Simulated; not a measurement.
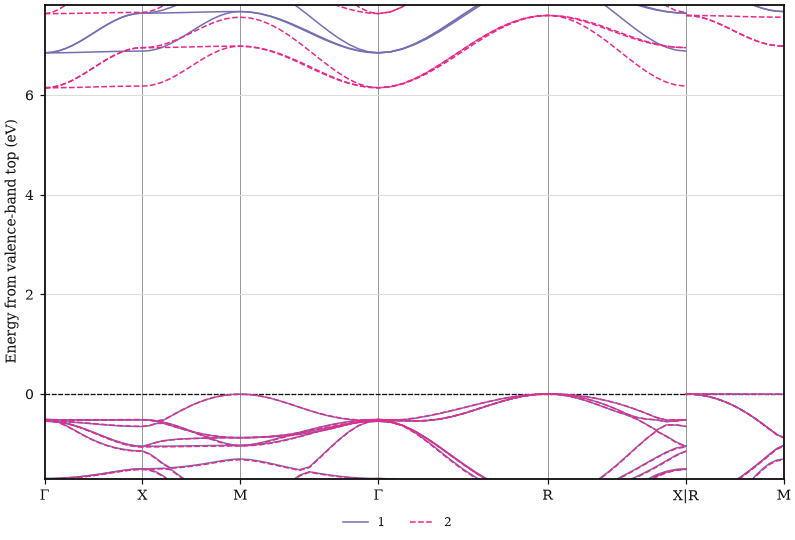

Band structures of ScF₃, space group Pm-3m, 4 atoms in the cell, by two methods on the same cell. Each is counted from its own valence-band top.

### Which curve is which? The methods: r2SCAN, PBE.

1 is r2SCAN; 2 is PBE. r2SCAN gives a gap of 6.85 eV along the path and PBE gives a gap of 6.15 eV along the path.

Settings. r2SCAN: DFT r2SCAN, scalar-relativistic, plane waves, PAW, no spin polarisation, 6×6×6 k mesh, 500 eV cutoff, Gaussian smearing of 0.02 eV. PBE: DFT PBE, scalar-relativistic, plane waves, PAW, no spin polarisation, 6×6×6 k mesh, 420 eV cutoff, Gaussian smearing of 0.02 eV.

Wall time of the runs with 4 atoms in the input: PBE single point, 47 s; r2SCAN single point, 64 s. They ran on one thread of Arm Neoverse N1. This isn't a like-for-like benchmark. The hosts were shared, and the program was a development build.
